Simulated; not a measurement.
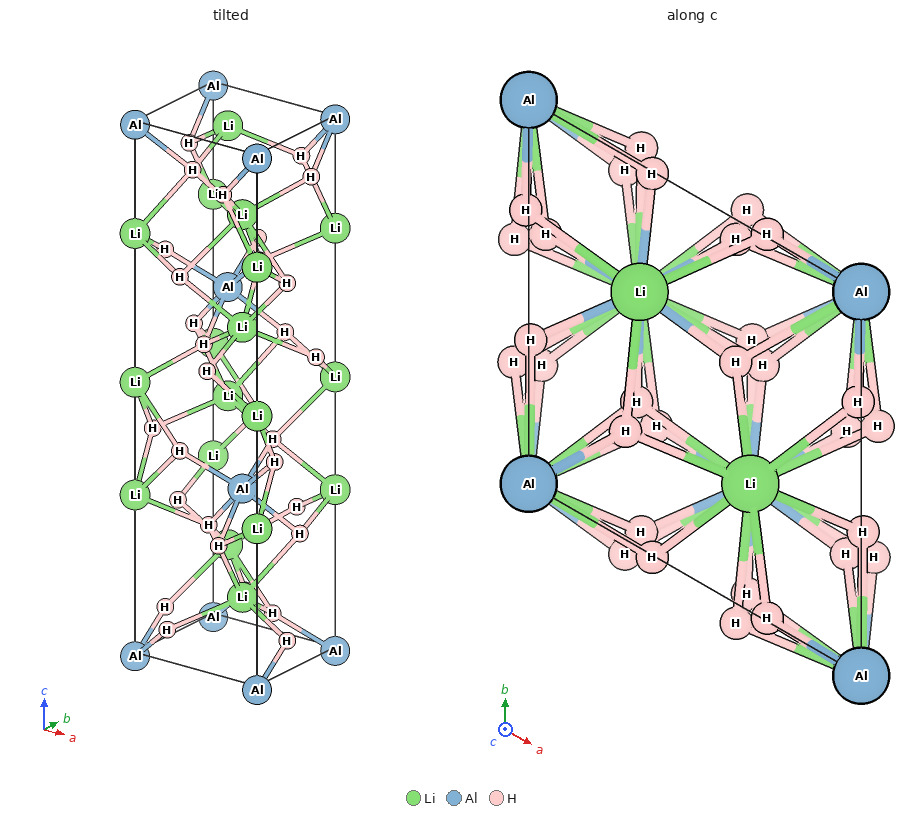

Ball-and-stick representation of a periodic structure, projected slightly off an axis and along the c axis. The edges of the conventional unit cell are marked. Cell: a = 4.78 Å, b = 4.78 Å, c = 12.88 Å, α = 90.00°, β = 90.00°, γ = 120.00°.

The starting point was a structure type filled with these elements by a generator (whether the compound takes this form wasn't checked). Earlier steps of the study may have refined or changed the cell and positions. An electronic-structure calculation with the program was run on it.

Q: Caption:

A: The formula is Li₃AlH₆. Space group: R3 (No. 146). Lattice: rhombohedral (trigonal R). In the cell are 9 Li, 3 Al, 18 H, which makes 3 formula units. The neighbours of Li are six H at about 1.9 to 2.1 Å. Around each Al lie six H in a distorted octahedral arrangement at about 1.7 Å. The H atoms are each bonded to three Li and one Al (about 1.9 to 2.1 Å to Li, 1.8 Å to Al). The bonds build a three-dimensional framework.

Run with an electronic-structure code, DFT LDA, scalar-relativistic, plane waves, PAW and these settings: an energy cutoff of 420 eV, k-points about 0.27 Å⁻¹ apart, Gaussian smearing of 0.02 eV, no spin polarisation.

Q: What does the calculation say: metal or gapped?

A: An insulator at this level, with a gap of 3.47 eV, indirect.

Q: Give the Bader charge of each element.

A: Li +0.85 e; Al +2.21 e; H -0.80 e.

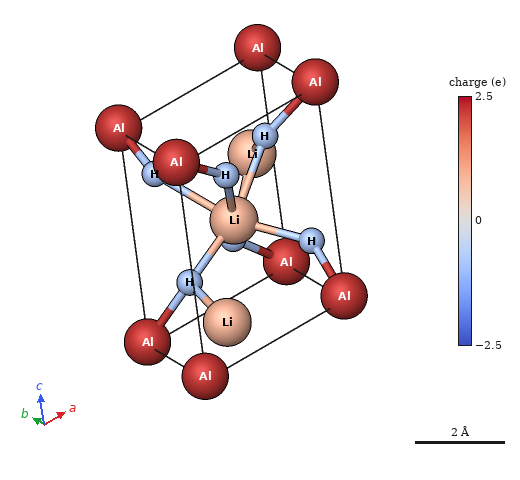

The atoms coloured by those charges. The run's cell of 10 atoms is drawn in a reduced setting, so axes and origin can differ from the first picture.

Q: Is the structure in equilibrium?

A: No. The largest force is 0.04 eV/Å, on H. The pressure is -2.5 GPa, so the cell would contract.

The LDA single point behind this (10 atoms in its input) took 32 s (wall time) on 4 threads of Arm Neoverse V1, with a peak memory of 0.49 GiB. The command was `dft run input.yaml --threads 4 --pin off --max-ram 8192MiB --backend cpu --events-out ev --progress --plain --runs-dir out`. The host was shared, so the time is rough. The program was a development build.
